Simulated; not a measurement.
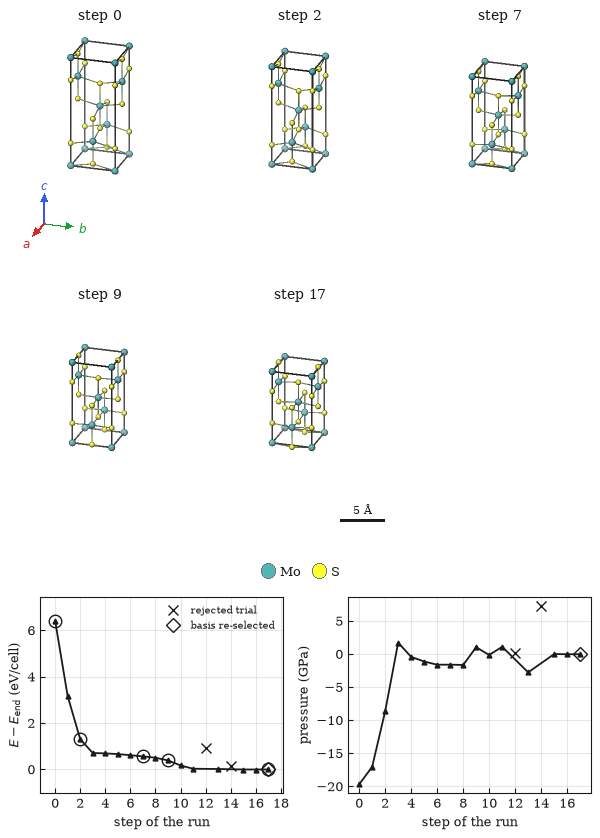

Frames of a relaxation of crystalline MoS₂ (built on the anatase type), marked on the history of the run. The picture is a ball-and-stick view of the conventional cell (2 times the calculation's cell), seen from a free direction. Lengths and directions refer to the drawn axes.

Method: DFT, PBEsol, plane waves, PAW.

Input file:
```yaml
crystal:
  lattice:
    - [-2.64892838, 2.64892838, 6.6488102338]
    - [2.64892838, -2.64892838, 6.6488102338]
    - [2.64892838, 2.64892838, -6.6488102338]
  atoms:
    - { symbol: Mo, position: [0.75, 0.25, 0.5] }
    - { symbol: Mo, position: [0.0, 0.0, 0.0] }
    - { symbol: S, position: [0.542, 0.042, 0.5] }
    - { symbol: S, position: [0.792, 0.792, 0.0] }
    - { symbol: S, position: [0.208, 0.208, 0.0] }
    - { symbol: S, position: [0.958, 0.458, 0.5] }
kpoints:
  mp_grid: { grid: [6, 6, 6] }
hamiltonian:
  xc: pbesol
scf:
  occupations: { method: fermi_dirac, width: 0.03 }
relax:
  f_tol: 0.01
  cell: {}
  max_steps: 120
```

Run as
```bash
dft run input.yaml --threads 2 --pin off --max-ram 2211MiB --backend cpu --events-out ev --progress --plain --runs-dir out
```

### Describe the path.

The largest moves relative to the cell, 0.61 Å, are those of S3, S4, S5 and S6. S3 goes along −c. Mo stays in place. The drawn cell changes as follows: a = b 5.298 → 4.721 Å (−10.9 %), c 13.298 → 8.774 Å (−34.0 %); the volume changes by −47.6 %. Among the contacts that change: S3–S5 5.171 → 2.919 Å, Mo1–S4 2.707 → 2.373 Å, Mo1–S3 2.766 → 2.432 Å. Among the angles between lasting bonds that change: Mo1–S6–Mo2 101.9° → 84.2°, S3–Mo2–S4 101.9° → 84.2°, S3–Mo2–S5 78.1° → 95.8°. The space group stays I4_1/amd (No. 141). Over 14 accepted moves (17 points after the start) the energy falls by 6.422 eV per cell of the calculation. The largest force component goes from 1.4 to 0.0039 eV/Å. Pressure: −19.69 GPa at the start and −0.02 GPa at the end. The line search rejected the trial steps at points 12, 14 of the run, counted from 0. The SCF was repeated once at an unchanged geometry on a basis and grid sized afresh for the cell, which shifted the energy by 2.9 meV per cell of the calculation at most. Energy changes below include the shifts from bases selected anew. From step 0 to 2: S atoms move most (0.12 Å), volume −24.2 %, energy −5.116 eV per cell of the calculation. From step 2 to 7: S atoms move most (0.26 Å), volume −15.0 %, energy −0.743 eV per cell of the calculation. From step 7 to 9: S atoms move most (0.21 Å), volume −9.0 %, energy −0.175 eV per cell of the calculation. From step 9 to 17: S atoms move most (0.30 Å), volume −10.6 %, energy −0.388 eV per cell of the calculation.

```tsv
step	E − E(0), meV/atom	largest force component, eV/Å	pressure, GPa	volume, Å³/atom	note
0	0.00	1.3807	-19.69	31.102	
1	-542.60	0.9429	-17.04	27.057	
2	-852.73	0.2689	-8.66	23.565	
3	-952.30	0.1669	1.72	20.541	
4	-954.94	0.0496	-0.42	20.826	
5	-960.05	0.0258	-1.12	20.697	
6	-967.91	0.1031	-1.61	20.432	
7	-976.61	0.1851	-1.60	20.035	
8	-986.24	0.1299	-1.64	19.597	
9	-1005.74	0.2118	1.04	18.238	
10	-1041.58	0.5490	-0.14	17.402	
11	-1065.42	0.3995	1.10	16.422	
12	-919.43	1.1063	0.19	16.385	rejected
13	-1067.19	0.2935	-2.77	16.465	
14	-1044.33	0.0381	7.31	15.773	rejected
15	-1070.85	0.0082	0.01	16.266	
16	-1070.86	0.0036	-0.03	16.298	
17	-1070.38	0.0039	-0.02	16.298	same geometry, new basis
```

Cost: the PBEsol relaxation behind this (6 atoms in its input) took 78 s of wall time on 2 threads of Arm Neoverse V2, with a peak memory of 0.5 GiB. The host was shared, so the time is rough. The program was a development build.
